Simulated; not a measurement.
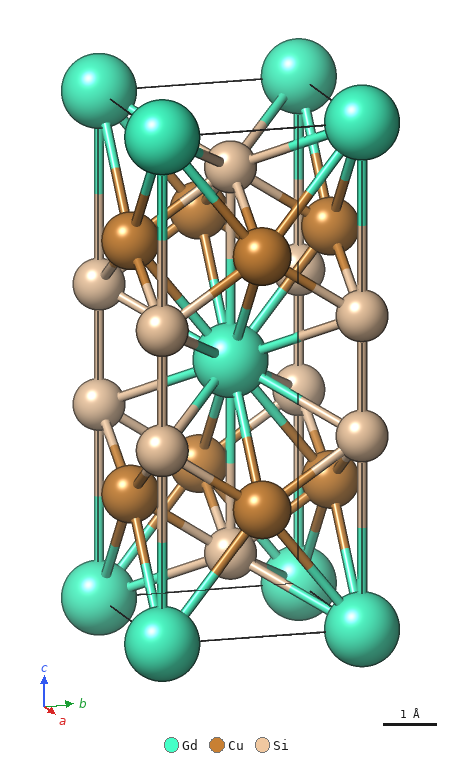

A ball-and-stick rendering, viewed slightly off an axis. The frame is the conventional unit cell; atoms at its boundary are shown with their periodic copies.

GdCu₂Si₂, ThCr₂Si₂ type, space group I4/mmm (No. 139), a = 4.012 Å, b = 4.012 Å, c = 9.971 Å, α = 90.00°, β = 90.00°, γ = 90.00°. The model was built from a structure type known for this compound. Earlier steps of the study may have refined or changed the cell and positions. An electronic-structure calculation with the program was run on it.

This one geometry was computed with an electronic-structure code (DFT, plane waves, PAW) at four levels of theory: PBE with spin-orbit coupling, r2SCAN, LDA and PBEsol.

**Which level gives the highest pressure at this volume, and what does that say about its equilibrium volume?**

Highest: PBE with spin-orbit coupling (-0.1 GPa), which points to the largest equilibrium volume. Lowest, with the smallest volume: LDA (-8.0 GPa). Levels within 0.5 GPa of each other can't be told apart.

**How does the band gap change with the level of theory?**

All levels give a metal.

**Collect the results in a table.**

| level | cutoff (eV) | k-mesh of the run's cell | gap (eV) | pressure (GPa) | absolute moment (μB/atom) |
| --- | --- | --- | --- | --- | --- |
| PBE with spin-orbit coupling | 420 | 10×10×10 | metal | -0.1 | 1.42 |
| r2SCAN | 500 | 10×10×10 | metal | -2.0 | 1.46 |
| LDA | 420 | 10×10×10 | metal | -8.0 | 1.42 |
| PBEsol | 420 | 10×10×10 | metal | -4.6 | 1.43 |

Gaps are taken on the k-mesh or band path of each run.

Wall-clock times with 5 atoms in the input, where recorded: PBEsol single point, 26 s; LDA single point, 36 s; r2SCAN single point, 2.1 min. They ran on 4 threads of AMD EPYC (Zen 3). Launch command: `dft run input.yaml --threads 4 --pin off --max-ram 8192MiB --backend cpu --events-out ev --progress --plain --runs-dir out`. Each time covers all that its run computed. The hosts were shared with other jobs. The program was a development build.
